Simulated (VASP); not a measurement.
## Run report: Ga$_{3}$Sb, geometry relaxation (part 4 of 4)

Continued. System: Ga$_{3}$Sb (P6/mmm, 4 atoms in the cell). Method: Kohn-Sham DFT of a periodic cell, PBE, VASP PAW PBE potentials, recommended, no spin polarisation (VASP 6.6.1); cutoff 520 eV, 6×6×3 k-mesh, Gaussian smearing of 0.15 eV. The structure was made by a generator; it need not be a known phase.

Geometry of the input (Å; fractional positions):
```
3.7585  0.0000  0.0000
-1.8792  3.2549  0.0000
0.0000  0.0000  7.3256
Ga 0.3333  0.6667  0.5000
Ga 0.6667  0.3333  0.5000
Ga 0.0000  0.0000  0.5000
Sb 0.0000  0.0000  0.0000
```

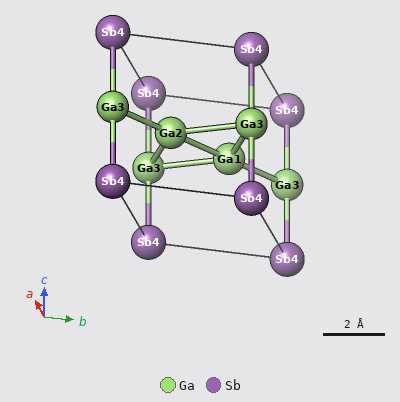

The geometry at step 9 of the log (ball-and-stick view of the cell of the calculation, seen at an oblique angle; atoms are numbered from 1 in the order of the input).

### Parts of OUTCAR, continued
```
 k-point     1 :       0.0000    0.0000    0.0000
  band No.  band energies     occupation
      1     -11.7248      2.00000
      2     -11.5861      2.00000
      3     -11.5861      2.00000
      4     -11.5772      2.00000
      5     -11.5772      2.00000
      6     -11.3475      2.00000
      7     -11.2982      2.00000
      8     -11.2982      2.00000
      9     -11.2605      2.00000
     10     -11.2605      2.00000
     11     -11.2295      2.00000
     12     -11.2195      2.00000
     13     -11.2195      2.00000
     14     -11.2120      2.00000
     15     -11.2120      2.00000
     16      -7.0071      2.00000
     17      -3.0773      2.00000
     18      -0.3641      2.00000
     19       1.7769      2.00000
     20       1.8192      2.00000
     21       1.8671      2.00000
     22       1.8672      2.00000
     23       3.3167      1.99886
     24       3.3167      1.99886
     25       5.6052      0.00000
     26       5.9357      0.00000

 k-point     2 :       0.1667    0.0000    0.0000
  band No.  band energies     occupation
      1     -11.7207      2.00000
      2     -11.5877      2.00000
      3     -11.5868      2.00000
      4     -11.5857      2.00000
      5     -11.5842      2.00000
      6     -11.3487      2.00000
      7     -11.2966      2.00000
      8     -11.2921      2.00000
      9     -11.2901      2.00000
     10     -11.2878      2.00000
     11     -11.2273      2.00000
     12     -11.2266      2.00000
     13     -11.2195      2.00000
     14     -11.1756      2.00000
     15     -11.1722      2.00000
     16      -6.8630      2.00000
     17      -3.1214      2.00000
     18      -0.2459      2.00000
     19       0.1233      2.00000
     20       1.1470      2.00000
     21       1.2804      2.00000
     22       3.0675      2.00000
     23       4.0876      0.00006
     24       4.7201      0.00000
     25       5.2707      0.00000
     26       6.0466      0.00000

 k-point     3 :       0.3333    0.0000    0.0000
  band No.  band energies     occupation
      1     -11.7150      2.00000
      2     -11.6151      2.00000
      3     -11.5968      2.00000
      4     -11.5909      2.00000
      5     -11.5841      2.00000
      6     -11.3400      2.00000
      7     -11.3146      2.00000
      8     -11.2965      2.00000
      9     -11.2936      2.00000
     10     -11.2845      2.00000
     11     -11.2394      2.00000
     12     -11.2288      2.00000
     13     -11.2197      2.00000
     14     -11.1475      2.00000
     15     -11.1220      2.00000
     16      -6.5049      2.00000
     17      -3.3214      2.00000
     18      -1.2659      2.00000
     19       0.0234      2.00000
     20       0.6515      2.00000
     21       0.7888      2.00000
     22       3.4165      1.97923
     23       4.6551      0.00000
     24       4.6856      0.00000
     25       5.6679      0.00000
     26       6.8787      0.00000

 k-point     4 :       0.5000    0.0000    0.0000
  band No.  band energies     occupation
      1     -11.7137      2.00000
      2     -11.6306      2.00000
      3     -11.6024      2.00000
      4     -11.5925      2.00000
      5     -11.5826      2.00000
      6     -11.3348      2.00000
      7     -11.3243      2.00000
      8     -11.2921      2.00000
      9     -11.2867      2.00000
     10     -11.2849      2.00000
     11     -11.2418      2.00000
     12     -11.2301      2.00000
     13     -11.2197      2.00000
     14     -11.1438      2.00000
     15     -11.1011      2.00000
     16      -6.2659      2.00000
     17      -3.5373      2.00000
     18      -1.7156      2.00000
     19       0.1807      2.00000
     20       0.4253      2.00000
     21       0.7254      2.00000
     22       3.1554      2.00000
     23       4.3447      0.00000
     24       4.7340      0.00000
     25       6.5177      0.00000
     26       7.8216      0.00000

 k-point     5 :       0.1667    0.1667    0.0000
  band No.  band energies     occupation
      1     -11.7162      2.00000
      2     -11.6034      2.00000
      3     -11.5992      2.00000
      4     -11.5892      2.00000
      5     -11.5854      2.00000
      6     -11.3455      2.00000
      7     -11.3108      2.00000
      8     -11.2986      2.00000
      9     -11.2916      2.00000
     10     -11.2809      2.00000
     11     -11.2382      2.00000
     12     -11.2232      2.00000
     13     -11.2189      2.00000
     14     -11.1571      2.00000
     15     -11.1337      2.00000
     16      -6.6081      2.00000
     17      -3.2167      2.00000
     18      -0.8498      2.00000
     19      -0.2462      2.00000
     20      -0.0500      2.00000
     21       2.4060      2.00000
     22       3.0781      2.00000
     23       4.0247      0.00062
     24       4.8671      0.00000
     25       5.2520      0.00000
     26       6.8413      0.00000

 [... the levels of 8 k-points are left out ...]

 k-point    14 :       0.3333    0.3333    0.3333
  band No.  band energies     occupation
      1     -11.7043      2.00000
      2     -11.6274      2.00000
      3     -11.6274      2.00000
      4     -11.5905      2.00000
      5     -11.5905      2.00000
      6     -11.3493      2.00000
      7     -11.3133      2.00000
      8     -11.2877      2.00000
      9     -11.2877      2.00000
     10     -11.2564      2.00000
     11     -11.2564      2.00000
     12     -11.2162      2.00000
     13     -11.1785      2.00000
     14     -11.1785      2.00000
     15     -11.1084      2.00000
     16      -5.6917      2.00000
     17      -3.3265      2.00000
     18      -2.6828      2.00000
     19      -2.6828      2.00000
     20       1.9989      2.00000
     21       1.9989      2.00000
     22       3.7571      0.36863
     23       5.1949      0.00000
     24       5.1949      0.00000
     25       5.9453      0.00000
     26       6.8905      0.00000

------------------------ aborting loop because EDIFF is reached ----------------------------------------

  FORCE on cell =-STRESS in cart. coord.  units (eV):
  Direction    XX          YY          ZZ          XY          YZ          ZX
  --------------------------------------------------------------------------------------
  -------------------------------------------------------------------------------------
  Total       -0.0829790     -0.0829790     -0.0640457     -0.0000000     -0.0000000      0.0000000
  in kB       -1.1722620     -1.1722620     -0.9047865     -0.0000000     -0.0000000      0.0000000
  external PRESSURE =      -1.0831035 kB  Pullay stress =       0.0000000 kB

 VOLUME and BASIS-vectors are now :
 -----------------------------------------------------------------------------
  energy-cutoff  :      520.00
  volume of cell :      113.41
      direct lattice vectors                 reciprocal lattice vectors
     5.017271483  0.000000002 -0.000000000     0.199311519  0.115072559  0.000000000
    -2.508635733  4.345084560  0.000000000    -0.000000000  0.230145118 -0.000000000
    -0.000000000  0.000000000  5.202215981     0.000000000 -0.000000000  0.192225775

 POSITION                                       TOTAL-FORCE (eV/Angst)
 -----------------------------------------------------------------------------------
     -0.00000      2.89672      2.60111        -0.000000      0.000000      0.000000
      2.50864      1.44836      2.60111         0.000000     -0.000000     -0.000000
     -0.00000      0.00000      2.60111         0.000000     -0.000000     -0.000000
     -2.50864      4.34508      5.20222         0.000000     -0.000000     -0.000000
 -----------------------------------------------------------------------------------
    total drift:                                0.000000      0.000000      0.000000

  FREE ENERGIE OF THE ION-ELECTRON SYSTEM (eV)
  ---------------------------------------------------
  free  energy   TOTEN  =       -11.2947024067 eV

  energy  without entropy=      -11.2713902098  energy(sigma->0) =      -11.28304631

 reached required accuracy - stopping structural energy minimisation
```

### CONTCAR
```
Ga3Sb
   1.00000000000000
     5.0172714833287948    0.0000000021822733   -0.0000000000000000
    -2.5086357330998714    4.3450845595804122    0.0000000000000000
    -0.0000000000000000    0.0000000000000000    5.2022159813185649
  Ga              Sb
     3     1
Direct
     0.3333333300000021    0.6666666699999979    0.5000000000000000
     0.6666666699999979    0.3333333300000021    0.5000000000000000
     0.0000000000000000    0.0000000000000000    0.5000000000000000
     0.0000000000000000    1.0000000000000000    1.0000000000000000

  0.00000000E+00  0.00000000E+00  0.00000000E+00
  0.00000000E+00  0.00000000E+00  0.00000000E+00
  0.00000000E+00  0.00000000E+00  0.00000000E+00
  0.00000000E+00  0.00000000E+00  0.00000000E+00
```

### Trajectory as extended XYZ (Å, eV, eV/Å), 18 frames, from step=0 to step=17
```
4
Lattice="3.7585 0.0000 0.0000 -1.8792 3.2549 0.0000 0.0000 0.0000 7.3256" Properties=species:S:1:pos:R:3:forces:R:3 step=0 energy=-4.43860
Ga    0.0000    2.1700    3.6628    0.0000   0.0000   0.0000
Ga    1.8792    1.0850    3.6628    0.0000   0.0000   0.0000
Ga    0.0000    0.0000    3.6628    0.0000   0.0000   0.0000
Sb    0.0000    0.0000    0.0000    0.0000   0.0000   0.0000
4
Lattice="5.2790 0.0000 0.0000 -2.6395 4.5718 0.0000 0.0000 -0.0000 7.0757" Properties=species:S:1:pos:R:3:forces:R:3 step=1 energy=-9.58745
Ga    0.0000    3.0478    3.5378    0.0000   0.0000   0.0000
Ga    2.6395    1.5239    3.5378    0.0000   0.0000   0.0000
Ga    0.0000    0.0000    3.5378    0.0000   0.0000   0.0000
Sb    5.2790    0.0000    0.0000    0.0000   0.0000   0.0000
4
Lattice="4.6140 0.0000 0.0000 -2.3070 3.9958 0.0000 0.0000 -0.0000 7.1850" Properties=species:S:1:pos:R:3:forces:R:3 step=2 energy=-10.02795
Ga    0.0000    2.6639    3.5925    0.0000   0.0000   0.0000
Ga    2.3070    1.3319    3.5925    0.0000   0.0000   0.0000
Ga    0.0000    0.0000    3.5925    0.0000   0.0000   0.0000
Sb   -2.3070    3.9958    0.0000    0.0000   0.0000   0.0000
4
Lattice="4.7985 0.0000 0.0000 -2.3992 4.1556 0.0000 0.0000 -0.0000 7.1547" Properties=species:S:1:pos:R:3:forces:R:3 step=3 energy=-10.06414
Ga    0.0000    2.7704    3.5773    0.0000   0.0000   0.0000
Ga    2.3992    1.3852    3.5773    0.0000   0.0000   0.0000
Ga    0.0000    0.0000    3.5773    0.0000   0.0000   0.0000
Sb    4.7985    0.0000    0.0000    0.0000   0.0000   0.0000
4
Lattice="4.7454 0.0000 0.0000 -2.3727 4.1097 0.0000 0.0000 -0.0000 7.1634" Properties=species:S:1:pos:R:3:forces:R:3 step=4 energy=-10.07280
Ga    0.0000    2.7398    3.5817    0.0000   0.0000   0.0000
Ga    2.3727    1.3699    3.5817    0.0000   0.0000   0.0000
Ga    0.0000    0.0000    3.5817    0.0000   0.0000   0.0000
Sb   -2.3727    4.1097    0.0000    0.0000   0.0000   0.0000
4
Lattice="4.7148 0.0000 0.0000 -2.3574 4.0831 0.0000 0.0000 -0.0000 7.1684" Properties=species:S:1:pos:R:3:forces:R:3 step=5 energy=-10.07143
Ga    0.0000    2.7221    3.5842    0.0000   0.0000   0.0000
Ga    2.3574    1.3610    3.5842    0.0000   0.0000   0.0000
Ga    0.0000    0.0000    3.5842    0.0000   0.0000   0.0000
Sb    0.0000    0.0000    0.0000    0.0000   0.0000   0.0000
4
Lattice="4.7335 0.0000 -0.0000 -2.3667 4.0993 0.0000 0.0000 -0.0000 6.6446" Properties=species:S:1:pos:R:3:forces:R:3 step=6 energy=-10.54374
Ga    0.0000    2.7329    3.3223    0.0000   0.0000   0.0000
Ga    2.3667    1.3664    3.3223    0.0000   0.0000   0.0000
Ga   -2.3667    4.0993    3.3223    0.0000   0.0000   0.0000
Sb   -2.3667    4.0993    0.0000    0.0000   0.0000   0.0000
4
Lattice="4.7895 0.0000 -0.0000 -2.3948 4.1479 0.0000 0.0000 -0.0000 5.0731" Properties=species:S:1:pos:R:3:forces:R:3 step=7 energy=-11.12807
Ga    0.0000    2.7652    2.5365    0.0000   0.0000   0.0000
Ga    2.3948    1.3826    2.5365    0.0000   0.0000   0.0000
Ga    0.0000    0.0000    2.5365    0.0000   0.0000   0.0000
Sb    0.0000    0.0000    0.0000    0.0000   0.0000   0.0000
4
Lattice="4.7700 0.0000 -0.0000 -2.3850 4.1310 0.0000 0.0000 -0.0000 5.6197" Properties=species:S:1:pos:R:3:forces:R:3 step=8 energy=-11.18912
Ga    0.0000    2.7540    2.8099    0.0000   0.0000   0.0000
Ga    2.3850    1.3770    2.8099    0.0000   0.0000   0.0000
Ga    0.0000    0.0000    2.8099    0.0000   0.0000   0.0000
Sb    0.0000    0.0000    5.6197    0.0000   0.0000   0.0000
4
Lattice="4.7747 0.0000 -0.0000 -2.3874 4.1350 0.0000 0.0000 -0.0000 5.4879" Properties=species:S:1:pos:R:3:forces:R:3 step=9 energy=-11.20084
Ga    0.0000    2.7567    2.7440    0.0000   0.0000   0.0000
Ga    2.3874    1.3783    2.7440    0.0000   0.0000   0.0000
Ga    0.0000    0.0000    2.7440    0.0000   0.0000   0.0000
Sb    0.0000    0.0000    0.0000    0.0000   0.0000   0.0000
4
Lattice="4.7730 0.0000 -0.0000 -2.3865 4.1336 0.0000 0.0000 -0.0000 5.5353" Properties=species:S:1:pos:R:3:forces:R:3 step=10 energy=-11.19878
Ga    0.0000    2.7557    2.7677    0.0000   0.0000   0.0000
Ga    2.3865    1.3779    2.7677    0.0000   0.0000   0.0000
Ga    0.0000    0.0000    2.7677    0.0000   0.0000   0.0000
Sb    0.0000    0.0000    5.5353    0.0000   0.0000   0.0000
4
Lattice="4.8234 0.0000 -0.0000 -2.4117 4.1772 0.0000 0.0000 -0.0000 5.5159" Properties=species:S:1:pos:R:3:forces:R:3 step=11 energy=-11.21643
Ga    0.0000    2.7848    2.7579    0.0000   0.0000   0.0000
Ga    2.4117    1.3924    2.7579    0.0000   0.0000   0.0000
Ga    0.0000    0.0000    2.7579    0.0000   0.0000   0.0000
Sb   -2.4117    4.1772    0.0000    0.0000   0.0000   0.0000
4
Lattice="4.9551 0.0000 -0.0000 -2.4775 4.2912 0.0000 -0.0000 -0.0000 5.4651" Properties=species:S:1:pos:R:3:forces:R:3 step=12 energy=-11.23818
Ga    0.0000    2.8608    2.7326    0.0000   0.0000   0.0000
Ga    2.4775    1.4304    2.7326    0.0000   0.0000   0.0000
Ga    0.0000    0.0000    2.7326    0.0000   0.0000   0.0000
Sb    0.0000    0.0000    5.4651    0.0000   0.0000   0.0000
4
Lattice="4.9736 0.0000 -0.0000 -2.4868 4.3073 0.0000 -0.0000 -0.0000 5.4090" Properties=species:S:1:pos:R:3:forces:R:3 step=13 energy=-11.25205
Ga    0.0000    2.8715    2.7045    0.0000   0.0000   0.0000
Ga    2.4868    1.4358    2.7045    0.0000   0.0000   0.0000
Ga    0.0000    0.0000    2.7045    0.0000   0.0000   0.0000
Sb   -2.4868    4.3073    0.0000    0.0000   0.0000   0.0000
4
Lattice="5.0294 0.0000 -0.0000 -2.5147 4.3556 0.0000 -0.0000 0.0000 5.2406" Properties=species:S:1:pos:R:3:forces:R:3 step=14 energy=-11.28147
Ga    0.0000    2.9037    2.6203    0.0000   0.0000   0.0000
Ga    2.5147    1.4519    2.6203    0.0000   0.0000   0.0000
Ga    0.0000    0.0000    2.6203    0.0000   0.0000   0.0000
Sb    0.0000    0.0000    5.2406    0.0000   0.0000   0.0000
4
Lattice="5.0560 0.0000 -0.0000 -2.5280 4.3786 0.0000 -0.0000 0.0000 5.1604" Properties=species:S:1:pos:R:3:forces:R:3 step=15 energy=-11.28012
Ga    0.0000    2.9191    2.5802    0.0000   0.0000   0.0000
Ga    2.5280    1.4595    2.5802    0.0000   0.0000   0.0000
Ga    0.0000    0.0000    2.5802    0.0000   0.0000   0.0000
Sb   -2.5280    4.3786    0.0000    0.0000   0.0000   0.0000
4
Lattice="5.0398 0.0000 -0.0000 -2.5199 4.3646 0.0000 -0.0000 0.0000 5.2092" Properties=species:S:1:pos:R:3:forces:R:3 step=16 energy=-11.29156
Ga    0.0000    2.9097    2.6046    0.0000   0.0000   0.0000
Ga    2.5199    1.4549    2.6046    0.0000   0.0000   0.0000
Ga    0.0000    0.0000    2.6046    0.0000   0.0000   0.0000
Sb    0.0000    0.0000    0.0000    0.0000   0.0000   0.0000
4
Lattice="5.0173 0.0000 -0.0000 -2.5086 4.3451 0.0000 -0.0000 0.0000 5.2022" Properties=species:S:1:pos:R:3:forces:R:3 step=17 energy=-11.29470
Ga    0.0000    2.8967    2.6011    0.0000   0.0000   0.0000
Ga    2.5086    1.4484    2.6011    0.0000   0.0000   0.0000
Ga    0.0000    0.0000    2.6011    0.0000   0.0000   0.0000
Sb   -2.5086    4.3451    5.2022    0.0000   0.0000   0.0000
```

### Summary

```json
{"quantity": "outcome", "value": "converged"}
{"quantity": "space group (tolerance 0.01 Å)", "value": "P6/mmm (191)"}
{"quantity": "electrons treated", "value": "44"}
{"quantity": "free energy", "value": "−11.2947 eV"}
{"quantity": "Fermi energy", "value": "3.662 eV"}
{"quantity": "gap on the k-point mesh", "value": "none (metallic)"}
{"quantity": "pressure", "value": "−0.11 GPa"}
{"quantity": "final volume", "value": "113.41 Å³"}
{"quantity": "largest force (length of the vector) at the end", "value": "under 0.001 eV/Å"}
{"quantity": "final cell", "value": "a = 5.017 Å, b = 5.017 Å, c = 5.202 Å, α = 90.00°, β = 90.00°, γ = 120.00°"}
{"quantity": "wall time", "value": "2 min"}
{"quantity": "peak memory", "value": "0.17 GiB"}
```

### Notes

The volume changed by more than 5 % on the plane waves of the start, so the result carries a basis error; a second relaxation from the end is advised.

Hardware: one MPI rank of Intel Xeon 6975P-C (Granite Rapids). The host was shared with other jobs.
